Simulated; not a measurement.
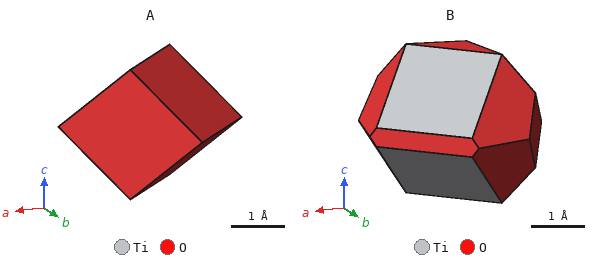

Computed Voronoi cells of the 2 sites of this structure, drawn to one scale and in one orientation; each face has the colour of the neighbour behind it.

TiO2, space group P4_2/mnm (No. 136), a = 4.591 Å, b = 4.591 Å, c = 2.939 Å, α = 90.00°, β = 90.00°, γ = 90.00°

| site | Wyckoff | x | y | z |
| --- | --- | --- | --- | --- |
| Ti | 2a | 0.0000 | 0.0000 | 0.0000 |
| O | 4f | 0.3044 | 0.3044 | 0.0000 |

Source: the end point of a relaxation in a fixed cell with DFT PBEsol, scalar-relativistic, plane waves, PAW.

### Which cell belongs to which site?

A is Ti (6 faces above 1 % of the solid angle, 7.5 Å³, facing only O); B is O (16 faces above 1 % of the solid angle, 11.7 Å³, facing O 50 %, Ti 50 %).

Run time: the PBEsol relaxation behind this (6 atoms in its input) needed 29 s on 4 threads of Intel Xeon at 2.5 GHz (Skylake/Cascade Lake), with a peak memory of 0.45 GiB. The host was shared, and the program was a development build.
